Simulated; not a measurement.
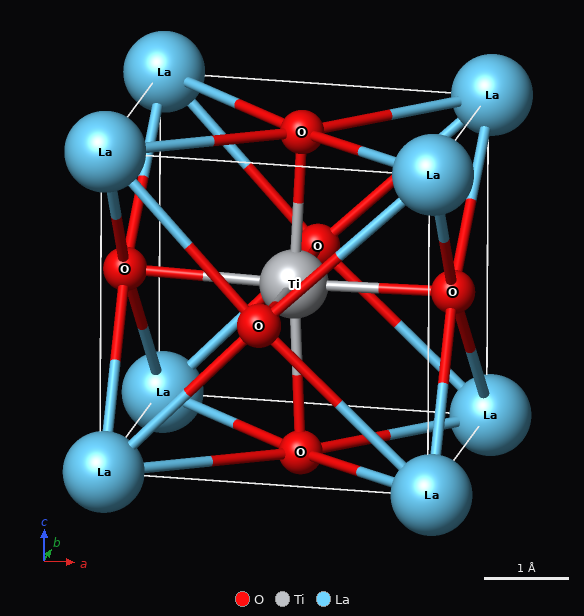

A ball-and-stick rendering, viewed slightly off an axis. The unit cell is outlined; an atom on or near a face, edge or corner is repeated at each equivalent position.

Unit-cell dimensions: a = 3.997 Å, b = 3.833 Å, c = 3.945 Å, α = 88.52°, β = 91.40°, γ = 89.71°.

Count the atoms and give the formula.

Answer. LaTiO3. The cell holds 1 La, 1 Ti, 3 O, counting shared atoms by their share.

Is the bonded network molecular, chain-like, layered or three-dimensional?

Answer. The bonds build a three-dimensional framework.

Name the symmetric structure of which this is a distorted version.

Answer. It is a distorted form of a primitive cubic structure, space group Pm-3m (No. 221) within 0.45 Å: cubic perovskite.

The picture shows a known structure type with the cell strained and the atoms shaken on purpose; the geometry isn't optimised. It went into a calculation with the program.

At this level of theory the cell isn't at rest (force components up to 1.8 eV/Å), so its distances can differ from those at equilibrium, the more so the softer the solid.

The run behind this (5 atoms in its input) needed 2.1 min on one thread (processor not recorded). The program was a development build.
